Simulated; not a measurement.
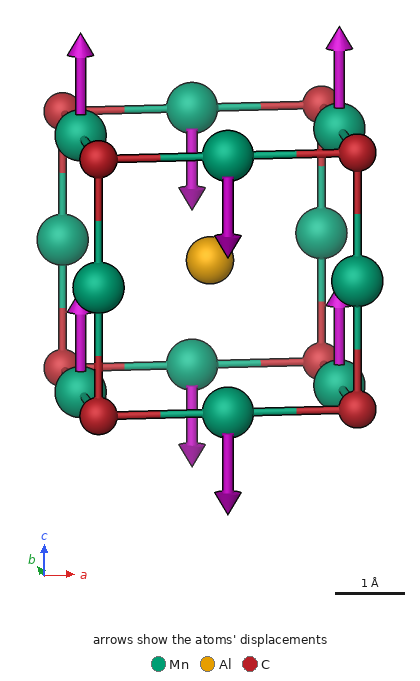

One vibrational mode of solid Mn$_{3}$AlC (a generated structure) at the zone centre. The purple arrows give the relative displacements of the atoms. Style: ball-and-stick. Shown: the cell of the calculation, from a free direction. Only the shorter bonds are drawn.

These are results of DFT PBE, scalar-relativistic, plane waves, PAW, not measurements. Set-up: plane-wave cutoff 420 eV; k-point mesh 10 × 10 × 10; occupations gaussian; smearing width 0.2 eV; collinear spin.

The frequencies depend somewhat on the k-mesh and the smearing.

Describe the mode and give its frequency.

Answer. This is the T₂u mode (triply degenerate; one member of the set is drawn) at 209 cm⁻¹, the lowest optical level, silent by symmetry (neither infrared- nor Raman-active). The Al and C atoms stay at rest; atoms of one kind move against one another, with no net shift of their sublattice.

The PBE phonon run behind this took 16 min (wall time) on one thread of Intel Xeon at 2.5 GHz (Skylake/Cascade Lake), with a peak memory of 1.9 GiB. The host was shared with other jobs. The program was a development build.
